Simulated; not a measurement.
**La: geometry relaxation (part 2 of 2)**

The same run, continued: La (P6₃/mmc, 4 atoms in the cell); DFT r2SCAN, scalar-relativistic, plane waves, PAW, no spin polarisation; cutoff 500 eV, 15×15×4 k-mesh, Gaussian smearing of 0.1 eV. The structure was made by a generator; it need not be a known phase.

Geometry of the input (Å; fractional positions):
```
3.7700  0.0000  0.0000
-1.8850  3.2649  0.0000
0.0000  0.0000  12.1300
La 0.0000  0.0000  0.0000
La 0.0000  0.0000  0.5000
La 0.3333  0.6667  0.2500
La 0.6667  0.3333  0.7500
```

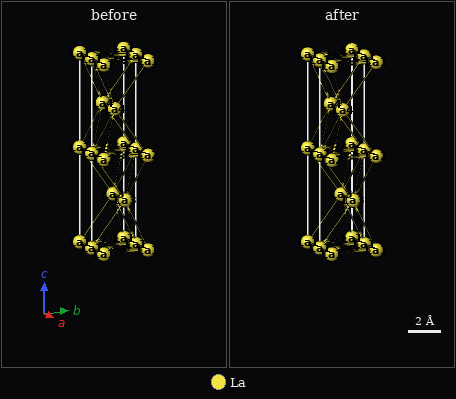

Figure 1. Before (left) and after (right) the relaxation, at one scale (ball-and-stick view of the cell of the calculation, repeated 2 × 1 × 1, seen slightly off an axis). The atoms keep their places relative to the cell (all moves are under 0.005 Å). The drawn cell changes as follows: a = b 3.770 → 3.783 Å (+0.3 %), c 12.130 → 12.039 Å (−0.8 %); the volume changes by −0.1 %. Among the contacts that change: La1–La3 3.733 → 3.719 Å, La1–La1 3.770 → 3.783 Å. The space group stays P6_3/mmc (No. 194). Over 2 geometry steps the energy falls by 0.4 meV per atom. All forces vanish by symmetry, so only the cell relaxes. The pressure goes from −0.01 to 0.00 GPa. A last SCF at the same geometry on a re-selected plane-wave basis shifts the energy by +0.0 meV per atom. (Atoms are counted from 1 in the order of the input.)

```
basis re-selected at this cell: Δ(F+E_penalty+E_count) = +1.724e-5 eV, ΔP = -0.000 GPa vs the last step (what re-selecting the basis moved, of the pressure what is left beyond the Pulay correction that the steps carried, after the strain that the cell walked since its last selection, with what the two solves' SCF thresholds leave and, on support functions, any second-order correction that the steps lacked; it is no measure of the basis error at this ecutwfc). This SCF's stress stands 4.02e-3 GPa from its target on what of the cell is left free (relax.cell.stress_tol is 5.00e-2 GPa) and its largest allowed force component is 9.25e-18 eV/Å (relax.f_tol is 5.00e-3 eV/Å): within both
SCF converged after 5 iterations
Free energy (F): -25058.726470 eV
Harris-Foulkes:  -25058.726470 eV  (|F-HF|=1.46e-11)
Internal energy: -25058.695884 eV  (E = F + TS)
E sigma→0 (E₀):  -25058.711177 eV
Entropy (-TS):   -0.030586 eV (-7.647 meV/atom)
Fermi energy:    11.093589 eV
--- Per-component energies (eV) ---
  E_band       = -207.033505
  E_kinetic    = 770.720501
  E_local      = -1333.817093  (includes V_loc(G=0)·N_el)
  E_nonlocal   = 371.280556
  E_hartree    = 419.645393
  E_xc         = -527.415436
  E_vxc        = -640.915780  (∫ρ·V_xc dr)
  E_paw        = -21747.181841  (= ΣΔE_a)
  E_vpaw       = -246.944688  (= ΣTr[D̂ρ^β])
  E_aug_tail   = 0.000000  (compensation charges beyond the density's cutoff)
  E_vtau       = 33.352227  (kinetic-family band-sum trace: ∫τ·v_τ [+ j·A + Jᵃ·Aᵃ] dr)
  E_ewald      = -3012.202014
  E_core_change = 0.274050  (= ΣΔE_core)
  E_smearing   = -0.030586  (= −TS)
  E_closure    = 0.000000  (closes the sum)
  Σ components = -25058.726470   (vs F -25058.726470, Δ=0.00e0)
--- Forces (eV/Å), atoms counted from 1 ---
  atom   1  La     0.00000000     0.00000000     0.00000000
  atom   2  La     0.00000000     0.00000000     0.00000000
  atom   3  La    -0.00000000     0.00000000     0.00000000
  atom   4  La     0.00000000     0.00000000     0.00000000
  max |Σ_I F_I| component: 9.25e-18 eV/Å
--- Stress (GPa, compression-positive) ---
        0.003399       0.000000      -0.000000
        0.000000       0.003399       0.000000
       -0.000000       0.000000       0.004021
  P = ⅓ Tr σ = 0.0036 GPa (0.036 kbar)
--- Band table (eV; the first three rows and the last of 81) ---
  k-point 0: bands = ["-22.9528", "-22.8454", "-22.8308", "-22.7193", "-6.9566", "-6.2605", "-6.2462", "-5.7023", "-5.7023", "-5.6133", "-5.6133", "-5.5907", "-5.5907", "-5.4989", "-5.4989", "-5.4543", "7.7708", "9.1733", "9.1774", "9.2559", "11.6227", "11.7950", "12.4257", "12.4257", "12.5067", "12.5067", "12.5794"]
  k-point 1: bands = ["-22.9442", "-22.8830", "-22.7926", "-22.7285", "-6.9056", "-6.5318", "-5.9611", "-5.6949", "-5.6949", "-5.6421", "-5.6421", "-5.5615", "-5.5615", "-5.5195", "-5.5067", "-5.5067", "7.8991", "8.7411", "9.2853", "9.3657", "11.7410", "12.0179", "12.3295", "12.4508", "12.4508", "12.5196", "12.5196"]
  k-point 2: bands = ["-22.9197", "-22.9197", "-22.7544", "-22.7544", "-6.7585", "-6.7585", "-5.7009", "-5.7009", "-5.6737", "-5.6737", "-5.6737", "-5.6737", "-5.5289", "-5.5289", "-5.5289", "-5.5289", "8.2546", "8.2546", "9.3505", "9.3505", "12.0187", "12.0187", "12.4469", "12.4469", "12.5046", "12.5046", "12.5046"]
  k-point 80: bands = ["-22.7000", "-22.7000", "-22.6852", "-22.6852", "-6.6064", "-6.6064", "-6.5349", "-6.5349", "-6.3426", "-6.3426", "-6.2579", "-6.2579", "-5.8409", "-5.8409", "-5.8105", "-5.8105", "9.9349", "9.9349", "10.7557", "10.7557", "11.0030", "11.0030", "11.0192", "11.0192", "12.0195", "12.0195", "12.0347"]
--- Relaxed structure (3 steps of the walk, 3 accepted, 1 SCFs on fresh bases) ---
  F+E_penalty+E_count = -25058.72646987 eV   max|allowed force component| = 9.252e-18 eV/Å   (the final SCF, on the basis selected at the relaxed cell)
  cell:  # Å, volume = 149.1686 Å³
    - [3.782549076331929, 0.0, 0.0]
    - [-1.8912745381659646, 3.2757835911648145, 0.0]
    - [0.0, 0.0, 12.038648486468649]
  atoms:
    - { symbol: La, position: [-3.938139484066346e-34, 3.010879499973695e-35, 1.896813193067449e-36] }
    - { symbol: La, position: [-3.6055971330220476e-34, 8.663959377475337e-35, 0.5] }
    - { symbol: La, position: [0.33333333333333337, 0.6666666666666669, 0.25] }
    - { symbol: La, position: [0.6666666666666667, 0.33333333333333337, 0.7500000000000001] }
```

**Trajectory as extended XYZ (Å, eV, eV/Å), 4 frames, from step=1 to step=4**
```
4
Lattice="3.7700 0.0000 0.0000 -1.8850 3.2649 0.0000 0.0000 0.0000 12.1300" Properties=species:S:1:pos:R:3:forces:R:3 step=1 energy=-25058.72493 pressure_GPa=-0.01
La    0.0000    0.0000    0.0000    0.0000   0.0000   0.0000
La    0.0000    0.0000    6.0650    0.0000   0.0000   0.0000
La    0.0000    2.1766    3.0325    0.0000   0.0000   0.0000
La    1.8850    1.0883    9.0975    0.0000   0.0000   0.0000
4
Lattice="3.7777 0.0000 0.0000 -1.8888 3.2716 0.0000 0.0000 0.0000 12.0770" Properties=species:S:1:pos:R:3:forces:R:3 step=2 energy=-25058.72622 pressure_GPa=-0.01
La    0.0000    0.0000    0.0000    0.0000   0.0000   0.0000
La    0.0000    0.0000    6.0385    0.0000   0.0000   0.0000
La    0.0000    2.1810    3.0192    0.0000   0.0000   0.0000
La    1.8888    1.0905    9.0577    0.0000   0.0000   0.0000
4
Lattice="3.7825 0.0000 0.0000 -1.8913 3.2758 0.0000 0.0000 0.0000 12.0386" Properties=species:S:1:pos:R:3:forces:R:3 step=3 energy=-25058.72649 pressure_GPa=0.00
La    0.0000    0.0000    0.0000    0.0000   0.0000   0.0000
La    0.0000    0.0000    6.0193    0.0000   0.0000   0.0000
La    0.0000    2.1839    3.0097    0.0000   0.0000   0.0000
La    1.8913    1.0919    9.0290    0.0000   0.0000   0.0000
4
Lattice="3.7825 0.0000 0.0000 -1.8913 3.2758 0.0000 0.0000 0.0000 12.0386" Properties=species:S:1:pos:R:3:forces:R:3 step=4 energy=-25058.72647 pressure_GPa=0.00
La    0.0000    0.0000    0.0000    0.0000   0.0000   0.0000
La    0.0000    0.0000    6.0193    0.0000   0.0000   0.0000
La    0.0000    2.1839    3.0097    0.0000   0.0000   0.0000
La    1.8913    1.0919    9.0290    0.0000   0.0000   0.0000
```

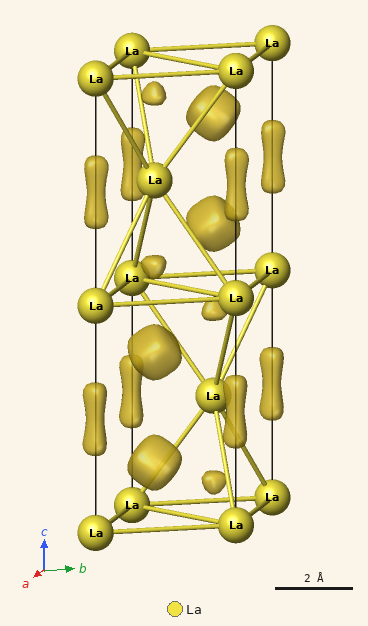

Figure 2. Isosurface of the ELF at 0.5 (yellow), seen slightly off an axis. Only the valence region is drawn (cores and ρ < 0.01 e/Å³ removed). Sticks mark near contacts. The outline is the cell set on symmetry axes. Values along some short contacts: La–La (3.72 Å): the ELF is about 0.10 at the midpoint; no localised pair between them. La–La (3.78 Å): the ELF is about 0.15 at the midpoint (no shared electron pair). The fields are those of the smooth PAW valence density.

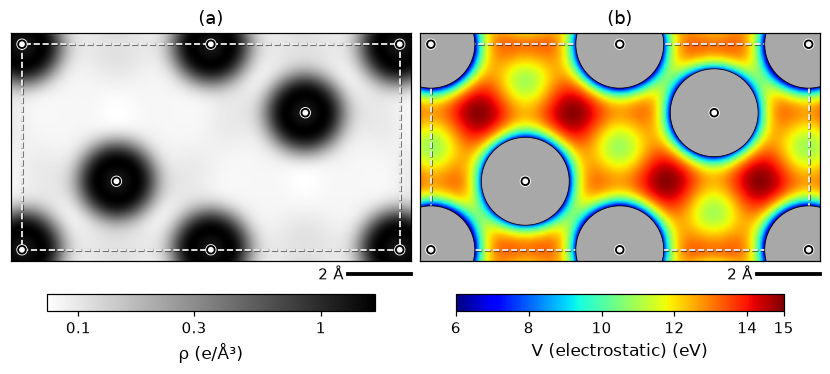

Figure 3. (a) valence charge density (pseudo); (b) electrostatic potential (local pseudopotential plus Hartree) felt by an electron on the (110) plane of the conventional cell. Circles mark the nuclei in the plane (La). Grey discs, where drawn, cover atomic cores. The plane passes through La nuclei. La–La (3.72 Å): ρ is about 0.09 e/Å³ halfway. Away from the nuclei the density in this plane falls to 0.07 e/Å³ at its lowest. Outside the cores the potential energy rises away from the atoms and is highest about 2.6 Å from the nearest atoms; outside the discs it spans about 8 eV, and its zero is arbitrary.

**Summary**

| quantity | value |
| --- | --- |
| outcome | converged |
| space group (tolerance 0.01 Å) | P6₃/mmc (194) |
| electrons treated | 44 |
| free energy | −25058.7265 eV |
| Fermi energy | 11.094 eV |
| gap on the k-point mesh | none (metallic) |
| pressure | 0.00 GPa |
| final volume | 149.17 Å³ |
| largest force (length of the vector) at the end | under 0.001 eV/Å |
| final cell | a = 3.783 Å, b = 3.783 Å, c = 12.039 Å, α = 90.00°, β = 90.00°, γ = 120.00° |
| wall time | 15 s (CPU time 1.8 min) |
| peak memory | 1.3 GiB |

Hardware: 8 threads of Intel Xeon 6975P-C (Granite Rapids). The host was shared, and the program was a development build.
